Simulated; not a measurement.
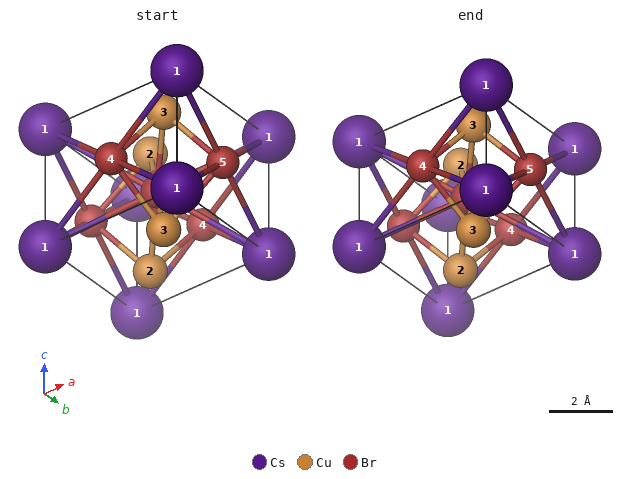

The structure of crystalline CsCu2Br3 (built on the YB2Ru3-191 type type) before (left) and after (right) a relaxation, at one scale.

A ball-and-stick model of the cell of the calculation, seen from a free direction.

Level of theory: DFT, PBEsol, plane waves, PAW. (plane-wave cutoff 420 eV; k-point mesh 6 × 6 × 6; occupations fermi dirac; smearing width 0.03 eV; no spin polarisation; cell and atoms relaxed; force threshold 0.01 eV/Å; at most 120 steps)

Question: What changed between the two?

Answer: The energy falls by 109 meV per atom in 4 accepted moves (5 points after the start). All forces vanish by symmetry, so only the cell relaxes. The pressure goes from −4.59 to 0.00 GPa. At 1 point the geometry stayed and the basis and grid were re-selected for the new cell (energy shift of 1.0 meV per atom at most each time). The atoms keep their places relative to the cell (all moves are under 0.005 Å). Cell: a = b 7.185 → 6.927 Å (−3.6 %), c 3.965 → 3.550 Å (−10.5 %). Volume −16.8 %. Near-neighbour distances that change, for instance: Cs–Cs 3.965 → 3.550 Å, Br–Cs 4.103 → 3.892 Å, Br–Cu 2.869 → 2.674 Å. Among the angles between lasting bonds that change: Br–Cu–Br 87.4° → 83.2°, Br–Cu–Br 77.5° → 80.7°. The space group stays P6/mmm (No. 191).

Run time: the PBEsol relaxation behind this (6 atoms in its input) took 33 s of wall time on 2 threads of Arm Neoverse V2, with a peak memory of 0.55 GiB. Command: `dft run input.yaml --threads 2 --pin off --max-ram 2211MiB --backend cpu --events-out ev --progress --plain --runs-dir out`. The host was shared, and the program was a development build.
